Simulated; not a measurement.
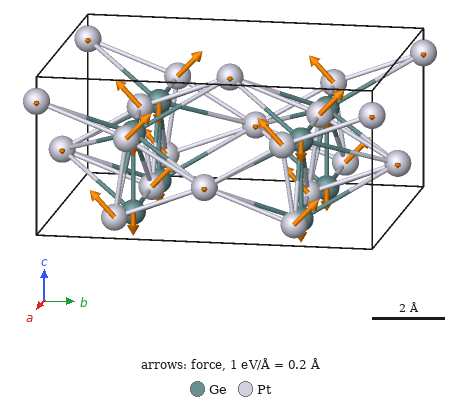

Starting geometry of solid Ge2Pt3 (a generated structure, set up in Fmm2) (coarse preliminary run) with the computed forces as orange arrows. Style: ball-and-stick. Shown: the conventional cell (4 times the calculation's cell), slightly off an axis. Lengths and directions refer to the drawn axes.

The calculation used DFT PBE, scalar-relativistic, plane waves, PAW.

The input:
```yaml
crystal:
  lattice:
    - [0.0, 4.76526574, 2.27001455]
    - [3.92692925, 0.0, 2.27001455]
    - [3.92692925, 4.76526574, 0.0]
  atoms:
    - { symbol: Ge, position: [0.42995334, 0.42995334, 0.07004666] }
    - { symbol: Ge, position: [0.92995334, 0.92995334, 0.57004666] }
    - { symbol: Pt, position: [0.09833105, 0.63352845, 0.36647155] }
    - { symbol: Pt, position: [0.63352845, 0.09833105, 0.90166895] }
    - { symbol: Pt, position: [0.15461105, 0.15461105, 0.84538895] }
basis:
  ecutwfc: 420
kpoints:
  mp_grid: { grid: [6, 6, 6] }
hamiltonian:
  xc: pbe
scf:
  occupations: { method: gaussian, width: 0.1 }
  lower_state_search: "off"
output:
  forces: true
  stress: true
  eigenvalues: true
relax:
  adjacent_minimum: "off"
  f_tol: 0.04
  max_steps: 70
  cell: { stress_tol: 0.4 }
```

Launched with:
```bash
dft run input.yaml --threads 4 --pin off --max-ram 8192MiB --backend cpu --events-out ev --progress --plain --runs-dir out
```

Q: Is this structure relaxed? If not, where do the atoms go?

A: It isn't relaxed: the largest force vector, on Pt atoms, is 5.18 eV/Å. The atoms end up moving mostly along the starting forces (cosine between the two patterns 0.95). Over 12 accepted moves (15 points after the start) the energy falls by 2659 meV per atom. The largest force component goes from 3.8 to 0.0024 eV/Å. Pressure: 102.11 GPa at the start and 0.03 GPa at the end. The line search rejected the trial step at point 8 of the run, counted from 0. At 2 points the geometry stayed and the basis and grid were re-selected for the new cell (energy shift of 4.3 meV per atom at most each time). The largest moves relative to the cell, 0.85 Å, are those of Pt3 and Pt4. Pt3 goes along [0 2 3]. By element the largest moves are Pt 0.85 Å, Ge 0.36 Å. The drawn cell changes as follows: a 7.854 → 8.283 Å (+5.5 %), b 9.531 → 8.241 Å (−13.5 %), c 4.540 → 5.224 Å (+15.1 %); the volume changes by +4.9 %. Near-neighbour distances that change, for instance: Pt3–Pt4 4.430 → 2.655 Å, Pt3–Pt5 3.916 → 2.930 Å, Pt3–Pt4 (another image) 2.295 → 2.995 Å, Ge1–Pt3 1.992 → 2.556 Å. New near contacts form: Pt3–Pt4 (another periodic image) (4.43 → 2.65 Å). Near contacts open: Pt3–Pt4 (2.29 → 3.00 Å). Bond angles that change, for instance: Pt5–Pt4–Pt5 170.0° → 116.9°, Ge1–Pt4–Ge2 160.6° → 108.2°, Pt3–Ge2–Pt4 163.2° → 118.5°. The space group (tolerance 0.01 Å) goes from Fmm2 (No. 42) to Fmmm (No. 69). The run took 110 s on 4 threads of Intel(R) Xeon(R) Processor @ 2.70GHz (shared host), peak memory 0.56 GiB.
